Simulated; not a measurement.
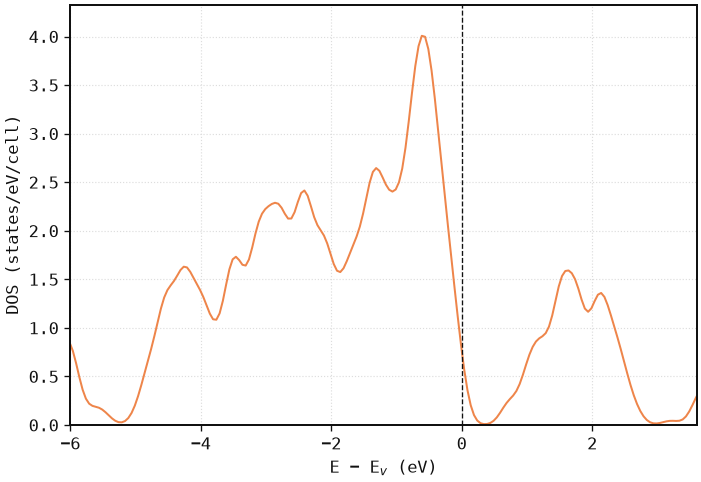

What does this figure show?

Density of states of SnSe$_{2}$, space group P-3m1, 3 atoms in the cell, 1T (CdI2) bulk type, biaxial (xy) strain −1.8%. Method: DFT, PBE, plane waves, PAW, no spin polarisation, 12×12×4 k mesh, 420 eV cutoff, Fermi-Dirac smearing of 0.02 eV. Energies are counted from the top of the valence band. The curve is built from the levels of the k mesh with Gaussians 0.3 eV wide, which also blur the band edges.

There is a gap; over the k points computed it is 0.60 eV (indirect; the smallest direct gap is 1.20 eV). Within the window shown, the tallest peak of the filled states lies 0.6 eV under the valence-band top, at about 4 states per eV and cell.

Cost: the PBE single point behind this (3 atoms in its input) took 4.5 s on 4 threads (processor not recorded). The program was a development build.
